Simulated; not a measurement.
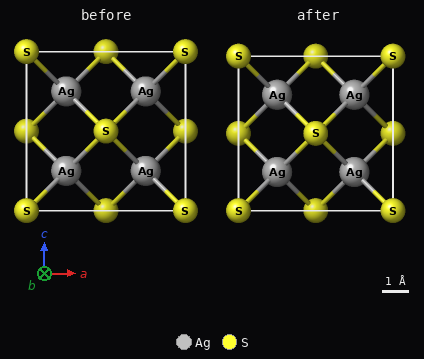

The structure of a crystal of Ag2S (built on the Be2C-225 type type) before (left) and after (right) a relaxation, at one scale.

The picture is a ball-and-stick view of the conventional cell (4 times the calculation's cell), seen along the b axis. Lengths and directions refer to the drawn axes.

These are results of an electronic-structure code, DFT, PBEsol, plane waves, PAW, not measurements.

The input:
```yaml
crystal:
  lattice:
    - [0.0, 3.13529356, 3.13529356]
    - [3.13529356, 0.0, 3.13529356]
    - [3.13529356, 3.13529356, 0.0]
  atoms:
    - { symbol: Ag, position: [0.75, 0.75, 0.75] }
    - { symbol: Ag, position: [0.25, 0.25, 0.25] }
    - { symbol: S, position: [0.0, 0.0, 0.0] }
kpoints:
  mp_grid: { grid: [6, 6, 6] }
hamiltonian:
  xc: pbesol
scf:
  occupations: { method: fermi_dirac, width: 0.03 }
relax:
  f_tol: 0.01
  cell: {}
  max_steps: 120
```

Command:
```bash
dft run input.yaml --threads 2 --pin off --max-ram 2211MiB --backend cpu --events-out ev --progress --plain --runs-dir out
```

What changed between the two?

Answer. After 3 accepted moves (4 points after the start) the energy has fallen by 98.6 meV per cell of the calculation. All forces vanish by symmetry, so only the cell relaxes. The pressure goes from −5.65 to −0.02 GPa. The SCF was repeated once at an unchanged geometry on a basis and grid sized afresh for the cell, which shifted the energy by 1.2 meV per cell of the calculation at most. No atom moves by more than 0.005 Å relative to the cell. The drawn cell changes as follows: a = b = c 6.271 → 6.093 Å (−2.8 %); the volume changes by −8.3 %. Near-neighbour distances that change, for instance: Ag1–S3 2.715 → 2.638 Å. The space group stays Fm-3m (No. 225).

Timing: the PBEsol relaxation behind this (3 atoms in its input) took 3.5 s of wall time on 2 threads of Arm Neoverse V2, with a peak memory of 0.31 GiB. The host was shared, so the time is rough. The program was a development build.
